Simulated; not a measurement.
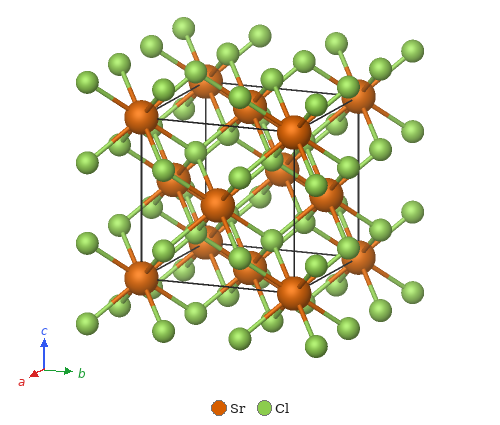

The compound is SrCl2 (space group Fm-3m, No. 225), taken as the input geometry of an electronic-structure calculation (not necessarily at equilibrium); the starting structure was generated, so it need not be a known form of this composition.

Bonds are taken as Cl–Sr below 3.4 Å. The graph is simplified in the usual way: terminal and isolated atoms are pruned, two-connected atoms become edges.

Q: What kind of net remains, and which atoms are its nodes?

A: A binodal (4,8)-connected, three-periodic net: Cl is a 4-connected node; Sr is an 8-connected node, in the ratio 2:1.

Q: Which named net is it?

A: It is the flu net, known from fluorite.

Q: Is the net interpenetrated?

A: It is a single net, without interpenetration.

Q: Give the point symbol of each node (shortest cycle at each angle).

A: Cl: 4⁶; Sr: 4¹²·6¹²·8⁴.

Q: Give the first five terms of the coordination sequence (nodes one, two, three … edges away).

A: Cl: 4, 22, 24, 82, 64; Sr: 8, 12, 48, 42, 128.

The simplified net, drawn on the atoms' positions. Nodes are coloured by element. Short stubs are edges that leave the cut-out.

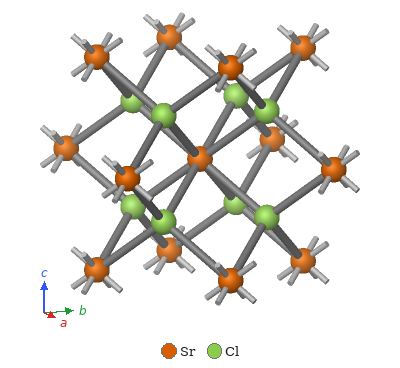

Cost: the HSE06 single point behind this (3 atoms in its input) needed 10 s of wall time on 4 threads of Intel Xeon Platinum 8175M (Skylake/Cascade Lake), with a peak memory of 0.95 GiB. The command was `dft run input.yaml --threads 4 --pin off --max-ram 3686MiB --backend cpu --events-out ev --progress --plain --runs-dir out`. The host was shared, and the program was a development build.
